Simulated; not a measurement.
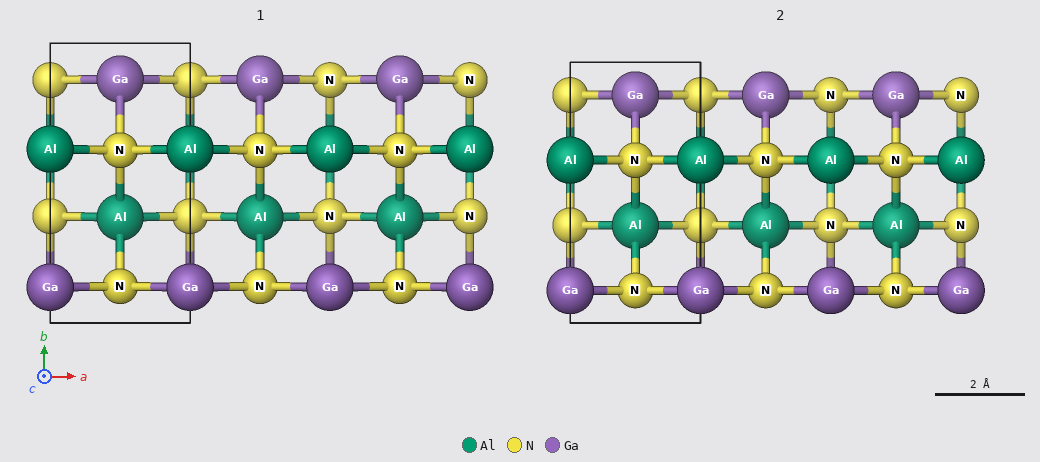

Two geometries of crystalline AlGaN2 (a generated structure, set up in Pmn2_1), drawn at one scale. One is the start of a relaxation, the other its converged end. A ball-and-stick model of the cell of the calculation, repeated 3 × 1 × 1 with one cell outlined, seen along the c axis.

Method: DFT, PBE, plane waves, PAW. (plane-wave cutoff 420 eV; k-point mesh 8 × 4 × 6; occupations fermi dirac; smearing width 0.02 eV; no spin polarisation; cell and atoms relaxed; force threshold 0.005 eV/Å)

Question: Which geometry has the lower energy?

Answer: Structure 1 is the relaxed one. After 7 accepted moves (9 points after the start) the energy has fallen by 359 meV per atom. Largest force component: 1.3 eV/Å at the start, 0.0039 eV/Å at the end. Pressure: 61.10 GPa at the start and 0.01 GPa at the end. At 2 points the geometry stayed and the basis and grid were re-selected for the new cell (energy shift of 17.6 meV per atom at most each time). The largest moves relative to the cell, 0.061 Å, are those of N atoms. Largest moves by element: N 0.061 Å, Al 0.020 Å, Ga 0.020 Å. Cell: a 2.948 → 3.164 Å (+7.3 %), b 5.896 → 6.329 Å (+7.3 %), c 4.169 → 4.474 Å (+7.3 %). Volume +23.6 %. Near-neighbour distances that change, for instance: Ga–N 1.805 → 1.981 Å, Al–N 1.805 → 1.910 Å. Bond angles that change, for instance: Al–N–Ga 109.5° → 106.9°, Al–N–Ga 109.5° → 112.0°, N–Al–N 109.5° → 111.5°. The space group stays Pmn2_1 (No. 31).

Run time: the PBE relaxation behind this (8 atoms in its input) took 28 s on 4 threads of Arm Neoverse V2, with a peak memory of 0.46 GiB. Command: `dft run input.yaml --threads 4 --pin off --max-ram 6451MiB --backend cpu --events-out ev --progress --plain --runs-dir out`. The host was shared, so the time is rough. The program was a development build.
